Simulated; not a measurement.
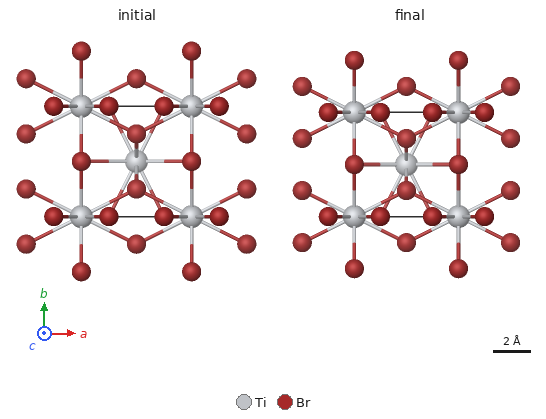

The structure of crystalline TiBr$_{3}$ (built on the A15_223 type) (coarse preliminary run) before (left) and after (right) a relaxation, at one scale.

Style: ball-and-stick. Shown: the cell of the calculation, along the c axis.

Case: A15 type (Pm-3n, No. 223).

Computed with DFT PBE, scalar-relativistic, plane waves, PAW.

Input
```yaml
crystal:
  lattice:
    - [6.1151886418, 0.0, 0.0]
    - [0.0, 6.1151886418, 0.0]
    - [0.0, 0.0, 6.1151886418]
  atoms:
    - { symbol: Ti, position: [0.0, 0.0, 0.0], spin: 1.97 }
    - { symbol: Ti, position: [0.5, 0.5, 0.5], spin: 1.97 }
    - { symbol: Br, position: [0.0, 0.5, 0.25] }
    - { symbol: Br, position: [0.0, 0.5, 0.75] }
    - { symbol: Br, position: [0.25, 0.0, 0.5] }
    - { symbol: Br, position: [0.75, 0.0, 0.5] }
    - { symbol: Br, position: [0.5, 0.75, 0.0] }
    - { symbol: Br, position: [0.5, 0.25, 0.0] }
basis:
  ecutwfc: 420
kpoints:
  mp_grid: { grid: [4, 4, 4] }
hamiltonian:
  xc: pbe
scf:
  occupations: { method: gaussian, width: 0.1 }
  lower_state_search: "off"
output:
  forces: true
  stress: true
  eigenvalues: true
  populations: true
magnetization:
  spin_polarized: true
relax:
  adjacent_minimum: "off"
  f_tol: 0.04
  max_steps: 70
  cell: { stress_tol: 0.4 }
```

Command:
```bash
dft run input.yaml --threads 1 --pin off --max-ram 2560MiB --backend cpu --events-out ev --progress --plain --runs-dir out
```

### Describe what moved and what it gained.

After 3 accepted moves (4 points after the start) the energy has fallen by 84.8 meV per atom. All forces vanish by symmetry, so only the cell relaxes. The pressure goes from −5.09 to −0.02 GPa. At 1 point the geometry stayed and the basis and grid were re-selected for the new cell (energy shift of 0.6 meV per atom at most each time). The atoms keep their places relative to the cell (all moves are under 0.005 Å). The volume changes by −15.8 %, with a = b = c 6.115 → 5.775 Å (−5.6 %). Among the contacts that change: Ti1–Br3 3.418 → 3.228 Å. The space group stays Pm-3n (No. 223).

The PBE cell relaxation behind this (8 atoms in its input) took 39 s of wall time on one thread of Intel Xeon 6975P-C (Granite Rapids), with a peak memory of 0.63 GiB. The host was shared, and the program was a development build.
